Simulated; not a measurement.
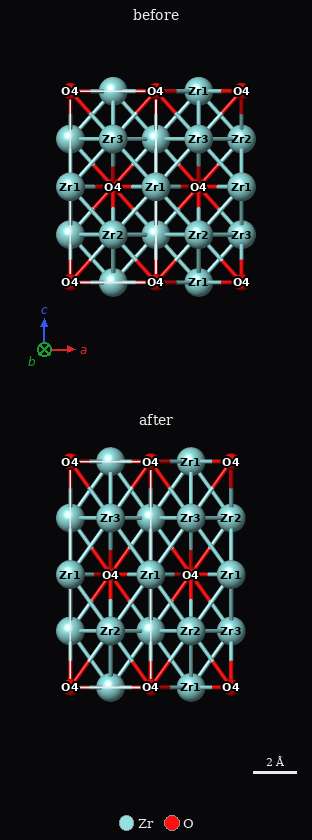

The structure of a crystal of Zr₃O (built on the TiAl3 (D0_22)_139 type) (coarse preliminary run) before (top) and after (bottom) a relaxation, at one scale.

The picture is a ball-and-stick view of the conventional cell (2 times the calculation's cell), repeated 2 × 1 × 1 with one cell outlined, seen along the b axis. Lengths and directions refer to the drawn axes.

Case: TiAl3 (D0_22) type (I4/mmm, No. 139).

These are results of DFT PBE, scalar-relativistic, plane waves, PAW, not measurements.

Input file:
```yaml
crystal:
  lattice:
    - [-2.0061351832, 2.0061351832, 4.4812370326]
    - [2.0061351832, -2.0061351832, 4.4812370326]
    - [2.0061351832, 2.0061351832, -4.4812370326]
  atoms:
    - { symbol: Zr, position: [0.5, 0.5, 0.0] }
    - { symbol: Zr, position: [0.25, 0.75, 0.5] }
    - { symbol: Zr, position: [0.75, 0.25, 0.5] }
    - { symbol: O, position: [0.0, 0.0, 0.0] }
basis:
  ecutwfc: 420
kpoints:
  mp_grid: { grid: [6, 6, 6] }
hamiltonian:
  xc: pbe
scf:
  occupations: { method: gaussian, width: 0.1 }
  lower_state_search: "off"
output:
  forces: true
  stress: true
  eigenvalues: true
relax:
  adjacent_minimum: "off"
  f_tol: 0.04
  max_steps: 70
  cell: { stress_tol: 0.4 }
```

Command:
```bash
dft run input.yaml --threads 1 --pin off --max-ram 2560MiB --backend cpu --events-out ev --progress --plain --runs-dir out
```

> Describe what moved and what it gained.

The energy falls by 0.132 eV per cell of the calculation in 9 accepted moves (12 points after the start). All forces vanish by symmetry, so only the cell relaxes. The pressure goes from 4.46 to 0.15 GPa. The line search rejected the trial step at point 9 of the run, counted from 0. The SCF was repeated twice at an unchanged geometry on a basis and grid sized afresh for the cell, which shifted the energy by 16.6 meV per cell of the calculation at most. The atoms keep their places relative to the cell (all moves are under 0.005 Å). The drawn cell changes as follows: a = b 4.012 → 3.770 Å (−6.0 %), c 8.962 → 10.588 Å (+18.1 %); the volume changes by +4.3 %. Near-neighbour distances that change, for instance: Zr2–O4 3.007 → 3.250 Å, Zr1–Zr2 3.007 → 3.250 Å, Zr1–O4 2.837 → 2.666 Å, Zr2–Zr3 2.837 → 2.666 Å. The space group stays I4/mmm (No. 139). Cost: 46 s on 1 thread of Arm Neoverse V2, with other jobs on the host, peak memory 0.39 GiB.
